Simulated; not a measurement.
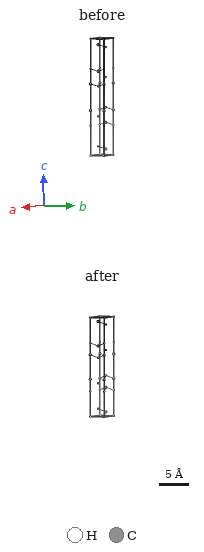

The structure of a crystal of H₃C₂ (built on the tetradymite_166 type) before (top) and after (bottom) a relaxation, at one scale.

A ball-and-stick model of the conventional cell (3 times the calculation's cell), seen from a free direction. Lengths and directions refer to the drawn axes.

Case: tetradymite type (R-3m, No. 166).

The calculation used DFT PBE, scalar-relativistic, plane waves, PAW.

Input file:
```yaml
crystal:
  lattice:
    - [1.2154605705, 0.7017464876, 6.9385964844]
    - [-1.2154605705, 0.7017464876, 6.9385964844]
    - [0.0, -1.4034929751, 6.9385964844]
  atoms:
    - { symbol: H, position: [0.0, 0.0, 0.0] }
    - { symbol: H, position: [0.2575709973, 0.2575709973, 0.2575709973] }
    - { symbol: H, position: [0.7424290027, 0.7424290027, 0.7424290027] }
    - { symbol: C, position: [0.3862397428, 0.3862397428, 0.3862397428] }
    - { symbol: C, position: [0.6137602572, 0.6137602572, 0.6137602572] }
basis:
  ecutwfc: 420
kpoints:
  mp_grid: { grid: [18, 18, 18] }
hamiltonian:
  xc: pbe
scf:
  occupations: { method: gaussian, width: 0.1 }
output:
  forces: true
  stress: true
  eigenvalues: true
relax:
  adjacent_minimum: "off"
  f_tol: 0.01
  max_steps: 80
  cell: { stress_tol: 0.05 }
```

Run as
```bash
dft run input.yaml --threads 1 --pin off --max-ram 2560MiB --backend cpu --events-out ev --progress --plain --runs-dir out
```

### What changed between the two?

Over 23 accepted moves (32 points after the start) the energy falls by 35.4 meV per atom. Largest force component: 0.21 eV/Å at the start, 0.00029 eV/Å at the end. The pressure goes from −0.41 to 0.01 GPa. The line search rejected the trial steps at points 4, 9, 10, 11, 25 of the run, counted from 0. The SCF was repeated 4 times at an unchanged geometry on a basis and grid sized afresh for the cell, which shifted the energy by 0.9 meV per atom at most. The largest moves relative to the cell, 0.19 Å, are those of C4 and C5. C4 goes along −c. By element the largest moves are C 0.19 Å, H 0.02 Å. The drawn cell changes as follows: a = b 2.431 → 2.519 Å (+3.6 %), c 20.816 → 17.668 Å (−15.1 %); the volume changes by −8.9 %. Among the contacts that change: C4–C5 2.612 → 2.088 Å, H2–C5 1.482 → 1.576 Å. The space group stays R-3m (No. 166).

Cost: the PBE cell relaxation behind this (5 atoms in its input) took 3.8 min on one thread of Intel Xeon 6975P-C (Granite Rapids), with a peak memory of 0.57 GiB. The host was shared with other jobs. The program was a development build.
